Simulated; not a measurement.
**Molecular dynamics of C$_{2}$H$_{19}$NO$_{8}$ (part 4 of 4)**

C$_{2}$H$_{19}$NO$_{8}$ (disordered cell, 30 atoms in the cell); DFT PBE-D3(BJ), scalar-relativistic, plane waves, PAW, no spin polarisation; cutoff 420 eV, 1×1×1 k-mesh, Fermi–Dirac smearing of 0.02 eV. It belongs to a series of runs on one base structure; here: dynamics from the last frame of the run before.

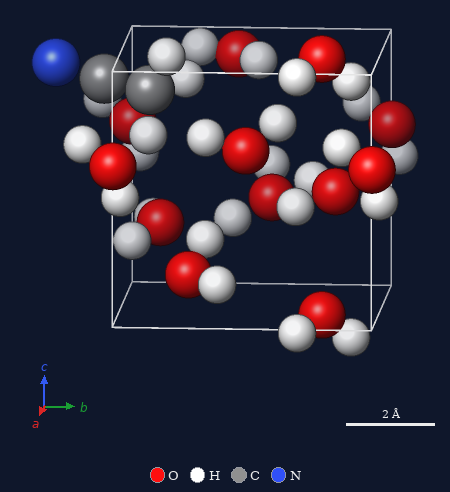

**Figure 1.** The geometry at step 347 of the log (spheres-only view of the cell of the calculation, seen at an oblique angle).

### Trajectory as extended XYZ, continued
```
30
Lattice="5.8497 0.0000 0.0000 0.0000 5.8497 0.0000 0.0000 0.0000 5.8497" Properties=species:S:1:pos:R:3:forces:R:3 step=267 time_fs=200.2 energy=-5723.07460 temperature=1477.3 pressure_GPa=1.35
O     6.4606    5.5830    3.3846   -4.8948   2.2245   1.2762
H     5.4550    5.1674    3.4455    3.1402   0.4971   0.1843
H     7.0029    6.1713    1.7549    2.1996   0.0531   0.6784
O     2.0051    0.6498    1.2724    2.1426   0.4103   1.4214
H     1.3630    2.4927    1.9957    0.3706   0.4329  -0.0954
H     3.0827    0.6211    1.8869   -4.9939  -1.4969  -1.6121
O     1.8105    3.2019    2.5273   -0.5280  -0.4594  -0.9288
H     1.5076    2.9053    5.4094   -1.7409  -2.1245  -1.1619
H     2.2688    2.5943    3.1127    0.3065   0.0190   0.8440
O     3.9569    5.0158    2.6867   -1.9876  -0.6524  -0.3070
H     3.6122    4.0728    2.5334   -0.5553   1.1635   0.9147
H     4.6993    4.9192    2.1350    2.2470   0.5601  -1.8017
O     5.1999    1.8087    1.5634   -2.1779  -0.0219  -1.9331
H     4.2651    1.5055    1.7386    1.2368   0.4878   0.7772
H     4.9871    2.0412    0.6070    1.3159   0.0600   0.9342
O     5.4810    4.4998    6.1674   -4.0483   0.4086   0.4442
H     5.9907    3.9806    6.7642    1.0501  -0.8280   0.9426
H     4.4638    4.2812    6.4521    3.2159   0.5741  -1.2444
O     4.6270    2.9425    3.8162   -2.8940  -1.4373  -2.4602
H     5.5182    3.0543    3.5673    2.0019   0.2056   0.9549
H     4.2529    3.0791    4.6656    0.7314   1.0005   1.1945
O     0.8494    2.1140    4.9655    0.7525   0.7555   2.0009
H     0.7242    1.2966    5.5559    1.1014   1.5989  -0.5641
H     0.1843    0.6803    3.6840    2.0604  -2.3277  -0.8715
C     3.2854    0.7654    4.7226    0.6124   0.9589   1.8998
C     3.0072   -0.6329    5.0976   -2.8141  -4.1305   0.9554
N     2.6806   -1.8100    5.3469    1.6963   6.6766  -0.8871
H     4.2255    1.1120    5.2648   -0.0134  -1.4553  -1.8373
H     3.1503    0.9228    3.6134    0.6808  -0.1693   1.6597
H     2.8116    1.7558    5.3239   -0.2140  -2.9834  -1.3778
30
Lattice="5.9980 0.0000 0.0000 0.0000 5.9980 0.0000 0.0000 0.0000 5.9980" Properties=species:S:1:pos:R:3:forces:R:3 step=293 time_fs=219.8 energy=-5724.37927 temperature=1517.0 pressure_GPa=12.00
O     6.5684    5.8022    3.5101    1.6665   3.2049   1.3354
H     7.2733    6.0387    4.2391   -2.1811  -1.1854  -1.3401
H     8.1001    6.9855    2.3168   -0.5174   0.5896   1.4297
O     2.3475    0.4401    1.6057   -6.4202   5.2805  -5.5004
H     1.9808    2.4799    1.9907   -0.2026   2.4109   1.1588
H     3.0084   -0.0283    1.8924    5.8762  -4.9522   2.9012
O     1.9360    3.3715    2.5087   -0.3102  -2.4269  -0.5237
H     2.0389    2.9788    5.6183   -3.2839  -1.0776  -0.8608
H     1.6547    3.1413    3.4347    0.2109  -0.0616  -0.6685
O     3.7537    5.1393    2.8302   -0.3594  -2.0983   0.3103
H     3.6540    4.2206    3.2492   -0.5295   0.6266  -1.7038
H     4.6130    5.2059    3.1626    3.1316   1.0073   0.5242
O     5.4954    1.9044    1.2696   -3.4532  -1.8614   1.5431
H     4.6423    1.4743    1.6960    2.3690   0.5707  -0.0257
H     4.9213    2.3237    0.6136    0.6020   0.9426  -0.8961
O     5.5232    4.4517    6.1540   -0.9653   1.8703   1.9824
H     5.8498    3.9616    6.9476    0.1581   0.3752  -0.5690
H     5.0058    5.2111    6.5998    1.1599  -1.5873  -0.7129
O     4.8490    3.1721    3.9535   -3.8418  -0.9544  -1.1526
H     5.7568    3.0274    3.8383    2.2154   0.2401   0.8483
H     4.5145    3.6795    4.7077    1.6073  -0.2315   0.7081
O     1.0187    2.4809    5.3267    2.8637   0.4331  -0.0578
H     0.7277    1.6984    5.8427    0.6307   0.4251   0.0442
H     0.5915    0.7487    3.1155   -0.8011  -1.9507   0.3882
C     3.4088    0.6270    4.9822    2.1248   3.6757   0.1583
C     3.0252   -0.6440    5.2178    1.5734   3.3079  -0.3714
N     2.7616   -1.7039    5.3770   -1.9720  -6.9908   1.6793
H     4.5391    0.8156    4.8236   -1.4560  -0.7069   0.0467
H     2.9275    0.8343    3.9906    0.4561   1.0322   1.2129
H     3.1811    1.1358    5.9948   -0.3513   0.0918  -1.8883
30
Lattice="6.0462 0.0000 0.0000 0.0000 6.0462 0.0000 0.0000 0.0000 6.0462" Properties=species:S:1:pos:R:3:forces:R:3 step=320 time_fs=240.0 energy=-5724.50970 temperature=1529.8 pressure_GPa=9.64
O     6.4716    5.9969    3.7717    3.0863  -0.9281  -2.3501
H     7.3881    5.5821    3.4575   -2.2011   0.3310   1.7781
H     8.7495    6.5191    2.6502    0.5148  -0.4019   0.2243
O     2.5507    0.5265    1.7098   -1.5611   3.1037  -0.7456
H     2.2003    2.5828    1.9681   -0.7499   1.7581   1.0726
H     2.4661   -0.3591    1.4038    0.0569  -1.3842  -0.1950
O     1.9919    3.4749    2.4373   -1.4361  -2.8767   0.6430
H     1.8428    3.4435    5.5103   -1.1947  -2.1931  -0.0769
H     1.3524    3.1961    3.2052    1.4254   0.4599  -1.8042
O     3.7889    5.0830    2.9379    2.0755  -1.2128  -0.4275
H     3.8558    4.1648    2.5750   -1.4735   0.4850   0.1533
H     4.6903    4.9431    3.2605    0.7069   1.0910   0.6316
O     5.5872    1.8040    1.0102   -2.5084   1.2348   2.7653
H     4.9243    1.8979    1.7663    0.6345  -1.3852  -0.4833
H     5.4617    2.7749    0.8605    0.9588  -0.5472  -0.8862
O     5.4490    4.5937    6.2437    2.1861  -3.6904   0.2574
H     6.4235    4.2255    6.1060   -2.2832  -0.3203   0.4071
H     5.6443    5.4668    6.0931    0.1970   4.0442  -0.4443
O     4.9129    3.1867    3.9974   -1.3759   1.9222  -0.3431
H     5.3668    2.3716    3.9570    1.5696  -0.9529   1.1313
H     5.0317    3.8240    4.8027    0.4897  -1.8660  -0.6790
O     1.0550    2.6485    5.5506    0.2107   2.9160  -3.2958
H     1.3633    2.1401    6.2453    0.8336  -2.0182   2.3277
H     0.3570    0.2885    2.8449   -0.9752   0.5270   0.3085
C     3.6384    0.8233    5.1743   -1.3980  -4.1497  -4.5660
C     3.0037   -0.6730    5.1903    0.8619   2.6566  -0.6706
N     2.7785   -1.7550    5.5576    0.7929   2.1638  -0.0249
H     4.5070    0.7633    4.5398    0.9461  -0.7781   0.4626
H     3.1834    1.6199    4.6156   -1.4783   0.4477   0.6911
H     3.7628    0.7317    6.1546    1.0889   1.5638   4.1388
30
Lattice="5.9752 0.0000 0.0000 0.0000 5.9752 0.0000 0.0000 0.0000 5.9752" Properties=species:S:1:pos:R:3:forces:R:3 step=347 time_fs=260.2 energy=-5725.27094 temperature=1685.4 pressure_GPa=13.94
O     6.4234    6.0255    3.8396    1.1580   0.5379   0.9521
H     5.9661    5.2913    4.2623   -0.0080  -0.3863  -0.3776
H     9.0955    6.2181    1.5211   -0.0299  -1.2622   0.3257
O     2.4497    0.8434    1.8351    7.4712   4.4167   0.2504
H     2.2733    2.4992    1.9339   -0.4010   0.7318   1.1986
H     1.6319    0.6078    1.8140   -7.7235  -3.3115  -0.3950
O     2.0529    3.3858    2.3814   -1.4762  -0.3432   0.5662
H     1.8499    3.0630    5.5501    3.4332   1.3344   0.1704
H     1.2686    3.3029    3.0169    1.3665  -0.3774  -1.0787
O     3.9915    4.9986    2.8878    2.2004  -3.1760  -1.2986
H     3.1807    4.4152    2.9990   -0.0318   0.5220  -0.4360
H     4.6144    4.1254    2.6278   -1.7940   3.2717   0.8184
O     5.3709    1.7173    1.1480    2.1759   0.6500  -0.1734
H     4.9687    2.0686    1.9089   -1.6800   0.5522   2.1950
H     6.0987    2.4290    1.0517   -0.8192  -1.0426  -0.7626
O     5.4677    4.7983    6.2430    2.3056  -3.9535   2.9209
H     6.2738    4.2864    5.9506   -1.0068   0.8233   0.1075
H     5.1994    5.4497    5.6786   -0.6237   2.8648  -2.1364
O     4.9525    2.9988    3.9830    0.3153  -0.7139  -1.2915
H     5.1893    2.0952    4.3175   -0.1585   1.6615   0.5229
H     4.6185    3.7167    4.5785    0.2205  -1.5129   0.2857
O     1.0846    2.5484    5.5538   -3.6574   1.7719  -0.6539
H     1.0514    1.6512    5.6954    0.7713  -3.2457   0.2121
H    -0.0189    0.1813    3.0268   -0.8451  -0.0181  -1.1682
C     3.6980    0.6954    5.1512    0.8052   3.2108   0.9063
C     2.9604   -0.4135    5.2667   -0.6866  -6.7454   2.6022
N     2.7735   -1.5409    5.5935   -0.9004   2.5085  -1.2206
H     4.0276    0.6836    4.1528    0.8036   0.4919  -1.2860
H     3.0095    1.4636    5.2999   -1.3667   2.1198  -0.6466
H     4.3162    1.1248    6.0430    0.1820  -1.3804  -1.1093
30
Lattice="5.8291 0.0000 0.0000 0.0000 5.8291 0.0000 0.0000 0.0000 5.8291" Properties=species:S:1:pos:R:3:forces:R:3 step=373 time_fs=279.8 energy=-5724.31246 temperature=1656.8 pressure_GPa=11.19
O     6.4031    5.9659    3.7353    1.4147  -1.1495   1.1669
H     6.0319    5.0626    3.7826    0.1120   0.1655  -0.1754
H     8.3567    6.5470    1.0217   -0.3663  -0.1264   1.0845
O     2.2986    1.1255    1.8848    4.2090   1.7132  -5.4283
H     2.5465    2.3258    2.5153   -1.2707   1.8693  -0.4849
H     1.8571    0.6172    2.4351   -3.9178  -4.6914   3.9965
O     2.0425    3.2366    2.4849   -0.3229   1.2821   1.2160
H     1.5952    2.5801    6.2688    0.4025   0.3713   0.2358
H     1.0998    3.0877    2.7266    0.6646  -0.2128  -0.0643
O     4.0917    4.7409    2.6646   -2.5740   2.7758  -3.3668
H     3.1839    5.0017    3.0056    1.0803  -1.1477   0.0924
H     3.8200    5.0997    1.6766    1.9025  -1.5920   3.0902
O     5.1491    1.6763    1.5487    1.4815  -1.4454  -4.4247
H     5.2737    2.4791    1.9905   -0.2152   2.3059   1.7010
H     5.7222    1.9022    0.6408   -1.5376  -1.0444   2.6025
O     5.6079    4.7305    6.2087   -1.1667   3.2099  -1.2413
H     6.4917    4.4068    6.1357    1.3392  -0.3297  -0.0260
H     5.6662    5.6820    5.7293    0.0921  -3.1015   1.4677
O     5.0112    2.7632    3.8649    2.6582   0.4505   1.8534
H     5.5748    3.1527    4.6612   -1.7158  -0.8807  -1.6729
H     4.1145    3.0770    3.9058   -0.5314   0.9801  -0.0235
O     1.0765    2.3739    5.4772   -0.6816  -0.7833   0.0261
H     1.7197    2.1345    4.7815   -0.5293   0.0575   0.2642
H     0.0679    0.5191    3.0435   -1.4794   1.0826  -1.6584
C     3.4975    0.8901    4.8088    2.4472   0.1332   5.0117
C     2.8853   -0.3909    5.3789    2.8670   6.7459  -2.6448
N     2.5384   -1.4496    5.5205   -1.0732  -3.9540   1.0654
H     3.8113    0.7596    3.7890   -0.7377   0.4394  -0.8524
H     3.3406    1.9244    5.4485   -0.3228  -2.2010  -2.0587
H     4.6229    0.9997    5.2360   -2.2283  -0.9224  -0.7521
30
Lattice="5.6365 0.0000 0.0000 0.0000 5.6365 0.0000 0.0000 0.0000 5.6365" Properties=species:S:1:pos:R:3:forces:R:3 step=400 time_fs=300.0 energy=-5722.23382 temperature=1574.9 pressure_GPa=9.61
O     6.3473    5.7791    3.4495   -0.3770  -0.9793   0.6881
H     6.2521    5.0378    2.7938   -0.2467   0.1692   0.6167
H     8.2184    5.7753    1.3782   -1.0798   2.5035   1.9499
O     2.1617    1.0146    1.8429    0.9976  -2.4588  -1.6792
H     2.4782    2.8090    2.2075   -2.2491   1.0656   1.0362
H     1.4133    0.7278    2.7498    1.8167   0.1223  -1.8120
O     1.8507    3.4430    2.7453    4.0785   0.0900  -0.6073
H     1.5509    1.6058    6.2870   -0.4794   0.8552   0.0747
H     0.9685    3.2207    2.6087   -2.5235  -1.6712   0.0159
O     4.0718    4.4900    2.2383    1.8595   3.6727   0.3336
H     3.4027    4.5456    2.9096   -1.1039  -0.2591   0.7089
H     4.5607    5.4439    2.3765   -2.0766  -3.3924  -1.2252
O     4.9839    1.5692    1.8897   -0.7614   2.2124  -6.9627
H     4.7843    2.5157    1.5318    0.1133  -1.0193   1.7566
H     5.0582    1.5096    0.7192    0.8866  -1.2452   2.9336
O     5.7364    4.6378    6.1595    0.5818   1.7195   0.4026
H     6.4109    3.9746    6.4520   -0.1097   1.6156   0.2360
H     6.2697    5.5346    6.1203   -1.2943  -2.6449  -0.0625
O     5.0116    2.6908    3.8445    0.3031   1.7523   1.1735
H     4.8577    3.5336    4.3578   -0.0697  -0.9318  -0.8666
H     4.4799    2.6221    3.0304   -0.1930   0.9574   1.2336
O     0.9959    1.9760    5.4797   -0.5789   0.1397   0.5007
H     0.7683    2.9417    5.5923    0.8722  -1.9051  -0.9534
H     0.0155    0.8160    3.3148   -0.1498   0.3419  -0.0659
C     3.4219    0.9211    4.5484   -0.5050  -0.5838   0.8685
C     2.8133   -0.2779    5.0893   -0.7051  -4.3801   2.6892
N     2.3912   -1.3321    5.5452    3.3524   4.8266  -2.6585
H     2.7918    0.8682    3.6647    0.6043   1.1564  -0.8503
H     3.1318    1.9936    5.0566    0.8673  -2.4949  -0.9212
H     4.4826    0.6391    4.2342   -1.8305   0.7659   1.4463
```

### Key numbers

```json
{"quantity": "outcome", "value": "finished"}
{"quantity": "mean temperature over the second half", "value": "1817 K"}
{"quantity": "trajectory", "value": "400 steps, 300 fs"}
{"quantity": "ensemble", "value": "npt_langevin"}
{"quantity": "temperature in the input", "value": "1500.0 K"}
{"quantity": "time step", "value": "0.75 fs"}
{"quantity": "electrons treated", "value": "80"}
{"quantity": "potential energy (free energy of the electrons) (last step)", "value": "−5722.2229 eV"}
{"quantity": "Fermi energy (last step)", "value": "3.617 eV"}
{"quantity": "pressure (without the kinetic term) (last step)", "value": "6.00 GPa"}
{"quantity": "largest force (length of the vector) (last step)", "value": "7.343 eV/Å"}
{"quantity": "wall time", "value": "8.7 min"}
{"quantity": "peak memory", "value": "0.49 GiB"}
```

The input asks for low accuracy. The k-point mesh may be coarse for a cell of this size, so the results may not be converged. So short a trajectory is not equilibrated. The logged temperature at the start can lie below the typed one, since it is counted over all degrees of freedom.

Hardware: one thread of Intel Xeon Platinum 8488C (Sapphire Rapids). The host was shared with other jobs. The program was a development build.
